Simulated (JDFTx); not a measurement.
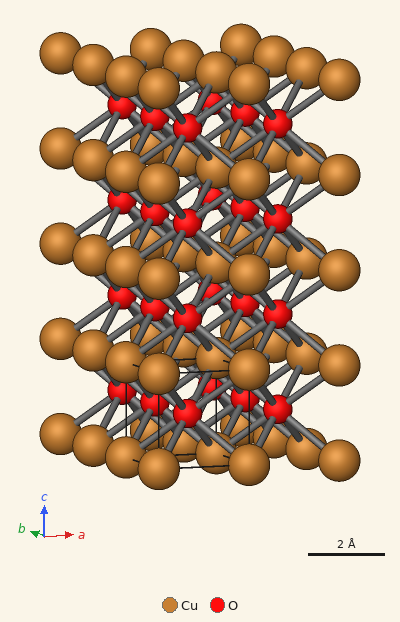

**Figure 1.** The starting structure (ball-and-stick view of the cell of the calculation, repeated 2 × 3 × 4, seen slightly off an axis). Near neighbours in the crystal (not all of them lie inside the picture): Cu has 8 O at 2.21 Å; O has 8 Cu at 2.21 Å.

**Geometry relaxation, with input and output: CuO (part 1 of 2)**

CuO (Pm-3m, 2 atoms in the cell), computed with Kohn-Sham DFT of a periodic cell, PBE, SG15-PBE-1.2, no spin polarisation (JDFTx 1.7.0 (patched build)).

The structure was built on a prototype by a generator; it need not be a known phase.

Log:
```
*************** JDFTx 1.7.0 (patched build) ***************

Input parsed successfully to the following command list (including defaults):
[... the input with its defaults ...]

---------- Setting up symmetries ----------

Found 48 point-group symmetries of the bravais lattice
Found 48 space-group symmetries with basis
Applied RMS atom displacement 4.33008e-11 bohrs to make symmetries exact.

---------- Initializing the Grid ----------
R =
[      4.82362            0            0  ]
[            0      4.82362            0  ]
[            0            0      4.82362  ]
unit cell volume = 112.233
G =
[    1.30259          0          0  ]
[          0    1.30259          0  ]
[          0          0    1.30259  ]
Minimum fftbox size, Smin = [  44  44  44  ]
Chosen fftbox size, S = [  48  48  48  ]

---------- Initializing tighter grid for wavefunction operations ----------
R =
[      4.82362            0            0  ]
[            0      4.82362            0  ]
[            0            0      4.82362  ]
unit cell volume = 112.233
G =
[    1.30259          0          0  ]
[          0    1.30259          0  ]
[          0          0    1.30259  ]
Minimum fftbox size, Smin = [  32  32  32  ]
Chosen fftbox size, S = [  32  32  32  ]

---------- Exchange Correlation functional ----------
Initalized PBE GGA exchange.
Initalized PBE GGA correlation.

---------- Setting up pseudopotentials ----------
Width of ionic core gaussian charges (only for fluid interactions / plotting) set to 0

Reading pseudopotential file 'pseudo/Cu.upf':
  'Cu' pseudopotential, 'PBE' functional
  Generated using ONCVPSP code by D. R. Hamann
  19 valence electrons, 0 orbitals, 6 projectors, 602 radial grid points, with lMax = 2
  Core radius for overlap checks: 1.69 bohrs.

Reading pseudopotential file 'pseudo/O.upf':
  'O' pseudopotential, 'PBE' functional
  Generated using ONCVPSP code by D. R. Hamann
  6 valence electrons, 0 orbitals, 4 projectors, 602 radial grid points, with lMax = 1
  Core radius for overlap checks: 1.29 bohrs.

Initialized 2 species with 2 total atoms.

Folded 1 k-points by 6x6x6 to 216 k-points.

---------- Setting up k-points, bands, fillings ----------
Reduced to 20 k-points under symmetry.
Computing the number of bands and number of electrons
Calculating initial fillings.
nElectrons:  25.000000   nBands: 19   nStates: 20

----- Setting up reduced wavefunction bases (one per k-point) -----
average nbasis = 1893.912 , ideal nbasis = 1895.260

---------- Setting up ewald sum ----------
Optimum gaussian width for ewald sums = 1.714398 bohr.
Real space sum over 1331 unit cells with max indices [  5  5  5  ]
Reciprocal space sum over 2197 terms with max indices [  6  6  6  ]

---------- Allocating electronic variables ----------
Initializing wave functions:  (No orbitals for LCAO)  bandwidth-limited random numbers

--------- Lattice Minimization ---------

Setting the auxilliary hamiltonian equal to the subspace hamiltonian.

-------- Electronic minimization -----------
Will mix electronic density at each iteration.
	FillingsUpdate:  mu: +1.975172647  nElectrons: 25.000000
	FillingsUpdate:  mu: +0.062627058  nElectrons: 25.000000
SCF: Cycle:  0   F: -172.413343447248252   dF: -5.698e+01   |Residual|: 6.021e+00   |deigs|: 4.280e+00
	FillingsUpdate:  mu: +0.162640395  nElectrons: 25.000000
SCF: Cycle:  1   F: -188.108812960528581   dF: -1.570e+01   |Residual|: 5.418e+00   |deigs|: 1.483e+00
	FillingsUpdate:  mu: +0.210484514  nElectrons: 25.000000
SCF: Cycle:  2   F: -195.006916741977790   dF: -6.898e+00   |Residual|: 2.718e+00   |deigs|: 1.689e+00
	FillingsUpdate:  mu: +0.724664549  nElectrons: 25.000000
SCF: Cycle:  3   F: -198.162154757276767   dF: -3.155e+00   |Residual|: 1.046e+00   |deigs|: 9.619e-01
	FillingsUpdate:  mu: +0.652815048  nElectrons: 25.000000
SCF: Cycle:  4   F: -198.173932311825183   dF: -1.178e-02   |Residual|: 6.989e-01   |deigs|: 6.121e-02
	FillingsUpdate:  mu: +0.615517254  nElectrons: 25.000000
SCF: Cycle:  5   F: -198.359516062977320   dF: -1.856e-01   |Residual|: 5.044e-01   |deigs|: 3.838e-02
	FillingsUpdate:  mu: +0.605383336  nElectrons: 25.000000
SCF: Cycle:  6   F: -198.432374773323374   dF: -7.286e-02   |Residual|: 2.652e-01   |deigs|: 1.979e-02
	FillingsUpdate:  mu: +0.581047320  nElectrons: 25.000000
SCF: Cycle:  7   F: -198.474227309993779   dF: -4.185e-02   |Residual|: 1.753e-01   |deigs|: 5.560e-02
	FillingsUpdate:  mu: +0.583043815  nElectrons: 25.000000
SCF: Cycle:  8   F: -198.494561790799679   dF: -2.033e-02   |Residual|: 1.240e-01   |deigs|: 1.248e-02
	FillingsUpdate:  mu: +0.600633499  nElectrons: 25.000000
SCF: Cycle:  9   F: -198.495032124317902   dF: -4.703e-04   |Residual|: 7.167e-02   |deigs|: 2.354e-02
	FillingsUpdate:  mu: +0.595377054  nElectrons: 25.000000
SCF: Cycle: 10   F: -198.499281034660527   dF: -4.249e-03   |Residual|: 2.187e-02   |deigs|: 8.169e-03
	FillingsUpdate:  mu: +0.593260959  nElectrons: 25.000000
SCF: Cycle: 11   F: -198.499348707268666   dF: -6.767e-05   |Residual|: 1.280e-02   |deigs|: 3.869e-03
	FillingsUpdate:  mu: +0.594263765  nElectrons: 25.000000
SCF: Cycle: 12   F: -198.499491953984830   dF: -1.432e-04   |Residual|: 4.638e-03   |deigs|: 1.517e-03
	FillingsUpdate:  mu: +0.594564645  nElectrons: 25.000000
SCF: Cycle: 13   F: -198.499512427572711   dF: -2.047e-05   |Residual|: 1.478e-03   |deigs|: 5.165e-04
	FillingsUpdate:  mu: +0.594751367  nElectrons: 25.000000
SCF: Cycle: 14   F: -198.499514230961637   dF: -1.803e-06   |Residual|: 5.944e-04   |deigs|: 2.495e-04
	FillingsUpdate:  mu: +0.594739781  nElectrons: 25.000000
SCF: Cycle: 15   F: -198.499514302710821   dF: -7.175e-08   |Residual|: 4.243e-04   |deigs|: 1.752e-05
	FillingsUpdate:  mu: +0.594700607  nElectrons: 25.000000
SCF: Cycle: 16   F: -198.499514385860294   dF: -8.315e-08   |Residual|: 2.277e-04   |deigs|: 5.134e-05
	FillingsUpdate:  mu: +0.594686993  nElectrons: 25.000000
SCF: Cycle: 17   F: -198.499514401280067   dF: -1.542e-08   |Residual|: 1.151e-04   |deigs|: 1.869e-05
	FillingsUpdate:  mu: +0.594668644  nElectrons: 25.000000
SCF: Cycle: 18   F: -198.499514404454573   dF: -3.175e-09   |Residual|: 6.049e-05   |deigs|: 2.440e-05
	FillingsUpdate:  mu: +0.594677829  nElectrons: 25.000000
SCF: Cycle: 19   F: -198.499514406370565   dF: -1.916e-09   |Residual|: 1.676e-05   |deigs|: 1.194e-05
	FillingsUpdate:  mu: +0.594676704  nElectrons: 25.000000
SCF: Cycle: 20   F: -198.499514406482945   dF: -1.124e-10   |Residual|: 9.975e-06   |deigs|: 1.439e-06
	FillingsUpdate:  mu: +0.594675963  nElectrons: 25.000000
SCF: Cycle: 21   F: -198.499514406518500   dF: -3.556e-11   |Residual|: 5.492e-06   |deigs|: 8.743e-07
SCF: Converged (|Delta E|<1.000000e-09 for 2 iters).

Setting wave functions to eigenvectors of Hamiltonian
# Lattice vectors:
R =
[      4.82362            0            0  ]
[            0      4.82362            0  ]
[            0            0      4.82362  ]
unit cell volume = 112.233

# Strain tensor in Cartesian coordinates:
[            0            0            0  ]
[            0            0            0  ]
[            0            0            0  ]

# Stress tensor in Cartesian coordinates [Eh/a0^3]:
[ -0.000705296            0            0  ]
[            0 -0.000705296            0  ]
[            0            0 -0.000705296  ]

# Ionic positions in cartesian coordinates:
ion Cu   0.000000000025000   0.000000000025000   0.000000000025000 1
ion O   2.411810786075000   2.411810786075000   2.411810786075000 1

# Forces in Cartesian coordinates:
force Cu   0.000000000000000  -0.000000000000000   0.000000000000000 1
force O   0.000000000000000   0.000000000000000   0.000000000000000 1

# Energy components:
   Eewald =     -135.7121906176197967
       EH =       57.3813097922536031
     Eloc =     -131.3838561067673254
      Enl =      -62.8132405233562636
      Exc =      -20.9617671846277318
       KE =       94.9914498998892753
-------------------------------------
     Etot =     -198.4982947402282321
       TS =        0.0012196662902729
-------------------------------------
        F =     -198.4995144065185002

LatticeMinimize: Iter:   0  F: -198.499514406518500  |grad|_K:  2.842e-02

-------- Electronic minimization -----------
Will mix electronic density at each iteration.
	FillingsUpdate:  mu: +0.594675963  nElectrons: 25.000000
	FillingsUpdate:  mu: +0.573533530  nElectrons: 25.000000
SCF: Cycle:  0   F: -198.492646266115770   dF: +4.344e-03   |Residual|: 1.056e-01   |deigs|: 1.821e-04
	FillingsUpdate:  mu: +0.588655525  nElectrons: 25.000000
SCF: Cycle:  1   F: -198.493626718253495   dF: -9.805e-04   |Residual|: 6.575e-02   |deigs|: 2.545e-02
	FillingsUpdate:  mu: +0.586294082  nElectrons: 25.000000
SCF: Cycle:  2   F: -198.499627307661314   dF: -6.001e-03   |Residual|: 2.218e-02   |deigs|: 1.087e-02
	FillingsUpdate:  mu: +0.586197713  nElectrons: 25.000000
SCF: Cycle:  3   F: -198.500269844198783   dF: -6.425e-04   |Residual|: 4.196e-03   |deigs|: 2.556e-03
	FillingsUpdate:  mu: +0.585978624  nElectrons: 25.000000
SCF: Cycle:  4   F: -198.500272148001983   dF: -2.304e-06   |Residual|: 6.382e-04   |deigs|: 1.810e-04
	FillingsUpdate:  mu: +0.585955787  nElectrons: 25.000000
SCF: Cycle:  5   F: -198.500272478123037   dF: -3.301e-07   |Residual|: 4.117e-04   |deigs|: 5.017e-05
	FillingsUpdate:  mu: +0.585889507  nElectrons: 25.000000
SCF: Cycle:  6   F: -198.500272592307340   dF: -1.142e-07   |Residual|: 1.289e-04   |deigs|: 9.289e-05
	FillingsUpdate:  mu: +0.585911013  nElectrons: 25.000000
SCF: Cycle:  7   F: -198.500272610498143   dF: -1.819e-08   |Residual|: 2.437e-05   |deigs|: 2.284e-05
	FillingsUpdate:  mu: +0.585913342  nElectrons: 25.000000
SCF: Cycle:  8   F: -198.500272612723109   dF: -2.225e-09   |Residual|: 2.441e-05   |deigs|: 1.634e-06
	FillingsUpdate:  mu: +0.585910468  nElectrons: 25.000000
SCF: Cycle:  9   F: -198.500272613379735   dF: -6.566e-10   |Residual|: 7.195e-06   |deigs|: 3.829e-06
	FillingsUpdate:  mu: +0.585909389  nElectrons: 25.000000
SCF: Cycle: 10   F: -198.500272613520963   dF: -1.412e-10   |Residual|: 9.909e-07   |deigs|: 1.374e-06
SCF: Converged (|Delta E|<1.000000e-09 for 2 iters).

Setting wave functions to eigenvectors of Hamiltonian
# Lattice vectors:
R =
[      4.84003            0            0  ]
[            0      4.84003            0  ]
[            0            0      4.84003  ]
unit cell volume = 113.382

# Strain tensor in Cartesian coordinates:
[   0.00340208            0            0  ]
[            0   0.00340208            0  ]
[            0            0   0.00340208  ]

# Stress tensor in Cartesian coordinates [Eh/a0^3]:
[ -0.000615234            0            0  ]
[            0 -0.000615234            0  ]
[            0            0 -0.000615234  ]

# Ionic positions in cartesian coordinates:
ion Cu   0.000000000025085   0.000000000025085   0.000000000025085 1
ion O   2.420015957434595   2.420015957434595   2.420015957434595 1

# Forces in Cartesian coordinates:
force Cu   0.000000000000000   0.000000000000000   0.000000000000000 1
force O  -0.000000000000000  -0.000000000000000  -0.000000000000000 1

# Energy components:
   Eewald =     -135.2520524205200445
       EH =       57.6553085310814026
     Eloc =     -132.1078148918043098
      Enl =      -62.8097965017035946
      Exc =      -20.9552651840543867
       KE =       94.9705725823126272
-------------------------------------
     Etot =     -198.4990478846883093
       TS =        0.0012247288326527
-------------------------------------
        F =     -198.5002726135209628

LatticeMinimize: Iter:   1  F: -198.500272613520963  |grad|_K:  2.505e-02  alpha:  1.000e+00  linmin: -1.000e+00

-------- Electronic minimization -----------
Will mix electronic density at each iteration.
	FillingsUpdate:  mu: +0.585909389  nElectrons: 25.000000
	FillingsUpdate:  mu: +0.460296983  nElectrons: 25.000000
SCF: Cycle:  0   F: -198.149731311518650   dF: +1.944e-01   |Residual|: 7.377e-01   |deigs|: 8.992e-03
	FillingsUpdate:  mu: +0.566868730  nElectrons: 25.000000
SCF: Cycle:  1   F: -198.250205102262470   dF: -1.005e-01   |Residual|: 4.090e-01   |deigs|: 1.761e-01
	FillingsUpdate:  mu: +0.532155904  nElectrons: 25.000000
SCF: Cycle:  2   F: -198.470483072459274   dF: -2.203e-01   |Residual|: 1.516e-01   |deigs|: 7.182e-02
	FillingsUpdate:  mu: +0.528988612  nElectrons: 25.000000
SCF: Cycle:  3   F: -198.502553153088144   dF: -3.207e-02   |Residual|: 4.005e-02   |deigs|: 1.848e-02
	FillingsUpdate:  mu: +0.527260879  nElectrons: 25.000000
SCF: Cycle:  4   F: -198.503045095384437   dF: -4.919e-04   |Residual|: 1.179e-02   |deigs|: 3.158e-03
	FillingsUpdate:  mu: +0.526619380  nElectrons: 25.000000
SCF: Cycle:  5   F: -198.503079161905077   dF: -3.407e-05   |Residual|: 2.716e-03   |deigs|: 5.882e-04
	FillingsUpdate:  mu: +0.526660316  nElectrons: 25.000000
SCF: Cycle:  6   F: -198.503082330481135   dF: -3.169e-06   |Residual|: 2.597e-04   |deigs|: 1.050e-04
	FillingsUpdate:  mu: +0.526630772  nElectrons: 25.000000
SCF: Cycle:  7   F: -198.503082454357639   dF: -1.239e-07   |Residual|: 1.542e-04   |deigs|: 4.527e-05
	FillingsUpdate:  mu: +0.526609810  nElectrons: 25.000000
SCF: Cycle:  8   F: -198.503082468239086   dF: -1.388e-08   |Residual|: 7.301e-05   |deigs|: 2.730e-05
	FillingsUpdate:  mu: +0.526615974  nElectrons: 25.000000
SCF: Cycle:  9   F: -198.503082475875885   dF: -7.637e-09   |Residual|: 1.399e-05   |deigs|: 1.032e-05
	FillingsUpdate:  mu: +0.526616863  nElectrons: 25.000000
SCF: Cycle: 10   F: -198.503082476677150   dF: -8.013e-10   |Residual|: 1.407e-05   |deigs|: 6.471e-07
	FillingsUpdate:  mu: +0.526616298  nElectrons: 25.000000
SCF: Cycle: 11   F: -198.503082476961964   dF: -2.848e-10   |Residual|: 6.053e-06   |deigs|: 1.535e-06
SCF: Converged (|Delta E|<1.000000e-09 for 2 iters).

Setting wave functions to eigenvectors of Hamiltonian
# Lattice vectors:
R =
[      4.95719            0            0  ]
[            0      4.95719            0  ]
[            0            0      4.95719  ]
unit cell volume = 121.817

# Strain tensor in Cartesian coordinates:
[    0.0276907            0            0  ]
[            0    0.0276907            0  ]
[            0            0    0.0276907  ]

# Stress tensor in Cartesian coordinates [Eh/a0^3]:
[ -8.63591e-05            0            0  ]
[            0 -8.63591e-05            0  ]
[            0            0 -8.63591e-05  ]

# Ionic positions in cartesian coordinates:
ion Cu   0.000000000025692   0.000000000025692   0.000000000025692 1
ion O   2.478595557904080   2.478595557904080   2.478595557904080 1

# Forces in Cartesian coordinates:
force Cu  -0.000000000000000   0.000000000000000   0.000000000000000 1
force O  -0.000000000000000  -0.000000000000000   0.000000000000000 1

# Energy components:
   Eewald =     -132.0554795999949533
       EH =       59.5878234932409612
     Eloc =     -137.1708096906336607
      Enl =      -62.7901365330790711
      Exc =      -20.9125014068174693
       KE =       94.8392832447314049
-------------------------------------
     Etot =     -198.5018204925527812
       TS =        0.0012619844091876
-------------------------------------
        F =     -198.5030824769619642

LatticeMinimize: Iter:   2  F: -198.503082476961964  |grad|_K:  3.777e-03  alpha:  1.000e+00  linmin: -1.000e+00
```

Command: `jdftx -c 1 -i CuO.in -o CuO.out`.
